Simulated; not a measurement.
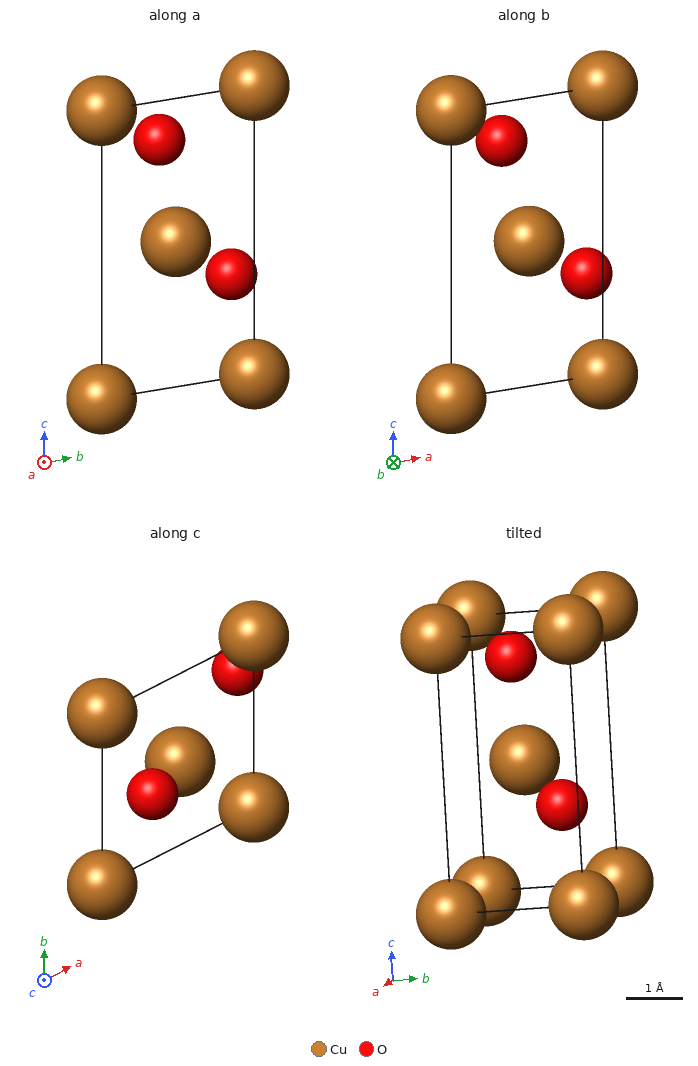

The crystal in a spheres-only representation, seen along the a axis, along the b axis, along the c axis and slightly off an axis. The lines enclose the unit cell; boundary atoms appear with their images.

Lattice parameters: a = 3.170 Å, b = 3.193 Å, c = 5.370 Å, α = 74.53°, β = 74.60°, γ = 60.46°. Put a along x and b in the xy plane.

Q: Give the structure in the form of a POSCAR file, with free fractional coordinates to two decimals.

A:
```
Cu O
1.0
     3.170    0.000    0.000
     1.574    2.778    0.000
     1.426    0.838    5.109
Cu O
2 2
Direct
  0.00 0.00 0.00
  0.51 0.49 0.50
  0.33 0.38 0.87
  0.89 0.85 0.36
```

Its origin is a structure type filled with these elements by a generator (whether the compound takes this form wasn't checked). Earlier steps of the study may have refined or changed the cell and positions. It was set up as input for a calculation with the program.

The PBE+D3(BJ) cell relaxation behind this (4 atoms in its input) was stopped at its time limit after 9.5 min of wall time on one thread of Arm Neoverse N1, with a peak memory of 1.1 GiB. The host was shared, so the time is rough. The program was a development build.
